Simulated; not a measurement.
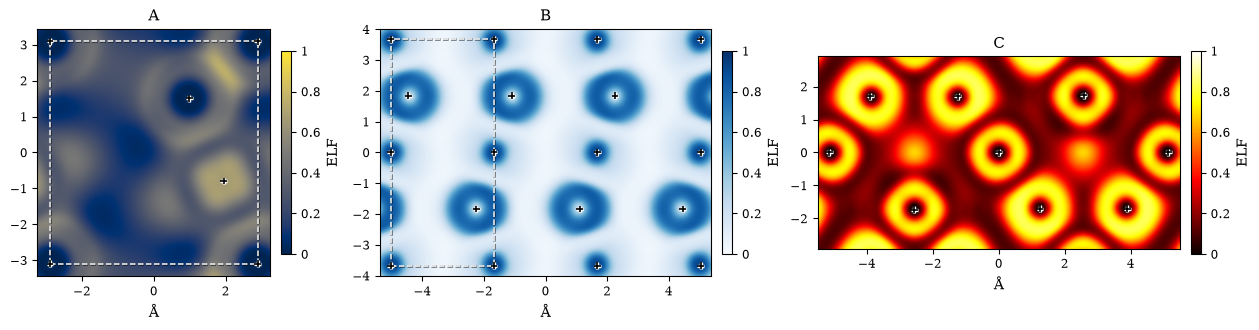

The ELF of 3 systems, each on a plane through atoms (crosses mark nuclei in the plane).

The calculation used DFT, PBE, plane-wave PAW, default files, scalar-relativistic.

System 1: Ta5N6, the (11̄0) plane of the conventional cell. Space group P6₃/mcm; computed pressure about 14 GPa in this cell.

```xyz
22
Lattice="5.1413 0.0000 0.0000 -2.5706 4.4525 0.0000 0.0000 0.0000 10.2835" Properties=species:S:1:pos:R:3 pbc="T T T"
Ta    0.0000    2.9683    0.0000
Ta    2.5707    1.4841    5.1418
Ta    2.5707    1.4841    0.0000
Ta    0.0000    2.9683    5.1418
Ta    1.6731    0.0000    2.5709
Ta    0.8365    1.4489    7.7126
Ta   -0.8365    1.4489    2.5709
Ta    3.4682    0.0000    7.7126
Ta    1.7341    3.0035    2.5709
Ta   -1.7341    3.0035    7.7126
N     1.7266    0.0000    6.3877
N     0.8633    1.4953    1.2460
N    -0.8633    1.4953    6.3877
N     3.4147    0.0000    1.2460
N     1.7073    2.9572    6.3877
N    -1.7073    2.9572    1.2460
N    -1.7073    2.9572    3.8958
N     1.7073    2.9572    9.0376
N     3.4147    0.0000    3.8958
N    -0.8633    1.4953    9.0376
N     0.8633    1.4953    3.8958
N     1.7266    0.0000    9.0376
```

System 2: Ge2Pt, the (001) plane of the conventional cell. Space group Pnnm; computed pressure about 7 GPa in this cell.

```yaml
crystal:
  lattice:
    - [5.77900, 0.00000, 0.00000]
    - [0.00000, 6.19700, 0.00000]
    - [0.00000, 0.00000, 2.88486]
  atoms:
    - { symbol: Ge, position: [0.16452, 0.62833, 0.00000] }
    - { symbol: Ge, position: [0.83548, 0.37167, 0.00000] }
    - { symbol: Ge, position: [0.33548, 0.12833, 0.50000] }
    - { symbol: Ge, position: [0.66452, 0.87167, 0.50000] }
    - { symbol: Pt, position: [0.00000, 0.00000, 0.00000] }
    - { symbol: Pt, position: [0.50000, 0.50000, 0.50000] }
```

System 3: CuO, the (101) plane of the conventional cell. Space group C2/c; computed pressure about 19 GPa in this cell; the program warned that a starting moment wasn't kept; spin-polarised, but the moments vanished.

```
Cu O
1.0
     4.58809    0.00000    0.00000
     0.00000    3.35273    0.00000
    -0.83268    0.00000    4.95462
Cu O
4 4
Cartesian
  1.1470 0.8382 0.0000
  3.4411 2.5145 0.0000
  0.7307 2.5145 2.4773
  3.0247 0.8382 2.4773
  -0.2082 1.4131 1.2387
  2.0859 3.0894 1.2387
  -0.6245 1.9397 3.7160
  1.6695 0.2633 3.7160
```

Question: Match each panel to its system.

Answer: Panel A is system 2, Ge2Pt: the plane holds Ge and Pt. Ge–Ge (2.48 Å): the ELF peaks at about 0.75 between the atoms. Panel B is system 3, CuO: the plane holds Cu and O. Cu–O (1.92 Å): the ELF peaks at about 0.85 in the valence shell of O, 0.6 Å from its nucleus, and is about 0.20 at the midpoint; no localised pair shows between them. Panel C is system 1, Ta5N6: the plane holds Ta and N. Ta–N (2.11 Å): the ELF peaks at about 0.80 in the valence shell of N, 0.6 Å from its nucleus, and drops to about 0.20 between the two atoms; no localised pair shows between them.

Cost: 3 timed runs behind this (inputs of 4 to 22 atoms) needed 16 to 97 s of wall time each, on 1 to 4 threads of AMD EPYC 9R45 (Zen 5). Launch command of the longest: `dft run input.yaml --threads 1 --pin off --max-ram 3072MiB --backend cpu --events-out ev --progress --plain --runs-dir out`. The hosts were shared, so the times are rough. The program was a development build.
